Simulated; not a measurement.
## NaAlSi: a failed or faulty run and its cure

System: NaAlSi (6 atoms in the cell).
Method of the first run: DFT, PBE, plane waves, PAW.

The structure is a generated one, with these elements put on the sites of a known structure type; it need not be a known phase. Text and figures count atoms from 1; the logs count them from 0 in places.

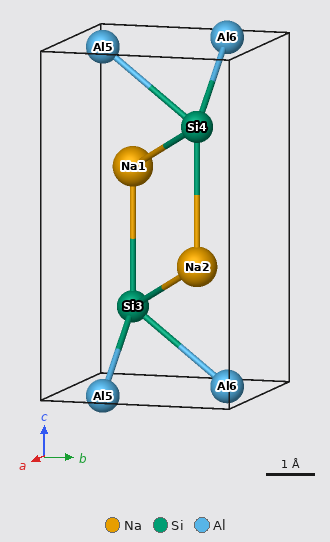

The structure as given in the input (ball-and-stick view of the cell of the calculation, seen at an oblique angle; atoms are numbered from 1 in the order of the input).

### Input, the first run
```yaml
crystal:
  lattice:
    - [4.149034, 0.0, 0.0]
    - [0.0, 4.149034, 0.0]
    - [0.0, 0.0, 7.400307]
  atoms:
    - { symbol: Na, position: [0.25, 0.25, 0.618] }
    - { symbol: Na, position: [0.75, 0.75, 0.382] }
    - { symbol: Si, position: [0.25, 0.25, 0.217] }
    - { symbol: Si, position: [0.75, 0.75, 0.783] }
    - { symbol: Al, position: [0.75, 0.25, 0.0] }
    - { symbol: Al, position: [0.25, 0.75, 0.0] }
  symmetry: { tolerance: 0.0003 }
kpoints:
  mp_grid: { grid: [4, 4, 3], shift: [0, 0, 0] }
magnetization:
  spin_polarized: false
scf:
  occupations: { method: cold, width: 0.0477 }
  mixing: { algorithm: anderson, beta: 1.5, ndim: 1, preconditioner: none }
  max_iter: 75
hamiltonian:
  pseudopotentials: { kind: paw }
  xc: pbe
basis:
  ecutwfc: 420
output:
  forces: true
  stress: true
  eigenvalues: true
```

Launched with:
```bash
dft run input.yaml --threads 1 --pin off --max-ram 2560MiB --backend cpu --events-out ev --progress --plain --runs-dir out
```

Hardware: 1 CPU thread, shared host.

### Output (the first run)
```
Error: invalid value for `scf.mixing.beta`: must be finite and in (0, 1]; got 1.5
```

Question: What should be changed in this input?

Answer: A setting was made wrong on purpose: mixing far too strong (`scf.mixing`). Undamped mixing lets the charge slosh. The program refused the input: “invalid value for `scf.mixing.beta`: must be finite and in (0, 1]; got 1.5”

A run of the same system that converges differs from this input as follows (lines with − go, lines with + come):
```diff
-  mixing: { algorithm: anderson, beta: 1.5, ndim: 1, preconditioner: none }
-  max_iter: 75
```

### Output, shortened to warnings, some set-up lines, iterations and results (the second run)
```
Basis set: ecut = 420 eV, 2481 PW (Γ), exchange–correlation on 60×60×100 points (8 copies of the dense FFT grid, shifted against one another)
Symmetry: 16 space group operations
k-points: 12 of 48
Initial density: superposition of atomic densities (neutral atoms: chi_scale 0, normalization atom), corrected by the library's trained network
[...]
SCF iter   1: F=—  HF=-5319.812644 eV  |F-HF|=—  |Δ(HF+E_count)|=         —  Δρ=1.61e-3  dr2=1.34e-2  ethr=1.77e-3  ⟨swp⟩=6.1  Hψ=1379  notcnv=0
SCF iter   2: F=—  HF=-5319.810974 eV  |F-HF|=—  |Δ(HF+E_count)|=   1.67e-3  S|Δr|=    0.00e0  Δρ=9.33e-4  dr2=4.22e-3  ethr=4.20e-5  ⟨swp⟩=1.2  Hψ=364  notcnv=0  defer=1
SCF iter   3: F=—  HF=-5319.810534 eV  |F-HF|=—  |Δ(HF+E_count)|=   4.40e-4  S|Δr|=    0.00e0  Δρ=4.41e-4  dr2=4.06e-4  ethr=1.32e-5  ⟨swp⟩=2.2  Hψ=306  notcnv=0  defer=2
SCF iter   4: F=—  HF=-5319.810416 eV  |F-HF|=—  |Δ(HF+E_count)|=   1.18e-4  S|Δr|=    0.00e0  Δρ=9.98e-5  dr2=4.57e-5  ethr=1.27e-6  ⟨swp⟩=2.2  Hψ=422  notcnv=0
SCF iter   5: F=—  HF=-5319.810542 eV  |F-HF|=—  |Δ(HF+E_count)|=   1.25e-4  S|Δr|=    0.00e0  Δρ=3.54e-5  dr2=1.66e-6  ethr=1.43e-7  ⟨swp⟩=2.2  Hψ=316  notcnv=0
SCF iter   6: F=—  HF=-5319.810542 eV  |F-HF|=—  |Δ(HF+E_count)|=   5.54e-7  S|Δr|=    0.00e0  Δρ=7.61e-6  dr2=1.71e-7  ethr=5.18e-9  ⟨swp⟩=2.2  Hψ=333  notcnv=0
SCF iter   7: F=-5319.810542 eV  HF=-5319.810542 eV  |F-HF|=7.68e-9  |Δ(HF+E_count)|=   8.84e-9  S|Δr|=    0.00e0  Δρ=2.23e-6  dr2=8.28e-9  ethr=3.13e-10  ⟨swp⟩=7.4  Hψ=1035  …
SCF 1 converged in 7 iterations: F = -5319.810542 eV  dr2 = 8.28e-9
SCF converged after 7 iterations
Stability not checked: this state was not tested for a lower state beside it, because cold or Methfessel-Paxton smearing, or corrected tetrahedra, fill the levels in a way that the test cannot read (fill_not_monotonic; see scf.lower_state_search)
Free energy (F): -5319.810542 eV
Harris-Foulkes:  -5319.810542 eV  (|F-HF|=7.68e-9)
Internal energy: -5319.812876 eV  (E = F + TS)
E sigma→0 (E₀):  -5319.811320 eV
Entropy (-TS):   0.002333 eV (0.389 meV/atom)
Fermi energy:    5.444087 eV
--- Per-component energies (eV) ---
  E_band       = -401.359158
  E_kinetic    = 364.371638
  E_local      = -2892.813396  (includes V_loc(G=0)·N_el)
  E_nonlocal   = 302.272161
  E_hartree    = 1082.869179
  E_xc         = -266.325869
  E_vxc        = -249.656772  (∫ρ·V_xc dr)
  E_paw        = -2485.945398  (= ΣΔE_a)
  E_vpaw       = -91.274441  (= ΣTr[D̂ρ^β])
  E_aug_tail   = -0.000059  (compensation charges beyond the density's cutoff)
  E_ewald      = -1424.241133
  E_smearing   = 0.002333  (= −TS)
  E_closure    = -0.000000  (closes the sum)
  Σ components = -5319.810542   (vs F -5319.810542, Δ=0.00e0)
--- Forces (eV/Å), atoms counted from 1 ---
  atom   1  Na     0.00000000     0.00000000     0.38225775
  atom   2  Na     0.00000000     0.00000000    -0.38225775
  atom   3  Si     0.00000000     0.00000000    -0.82259190
  atom   4  Si     0.00000000     0.00000000     0.82259190
  atom   5  Al     0.00000000     0.00000000     0.00000000
  atom   6  Al     0.00000000     0.00000000     0.00000000
  max |Σ_I F_I| component: 1.11e-16 eV/Å
--- Stress (GPa, compression-positive) ---
       -0.704765       0.000000       0.000000
        0.000000      -0.704765       0.000000
        0.000000       0.000000      -2.789818
  P = ⅓ Tr σ = -1.3998 GPa (-13.998 kbar)
```

### The two runs side by side

```csv
quantity,the first run,the second run
outcome,refused,converged
free energy per atom (eV),–,−886.6351
pressure (GPa),–,−1.40
volume per atom (Å³),–,21.23
largest force (eV/Å),–,0.823
SCF iterations,–,7
irreducible k-points,–,12
plane waves at Γ,–,2481
```
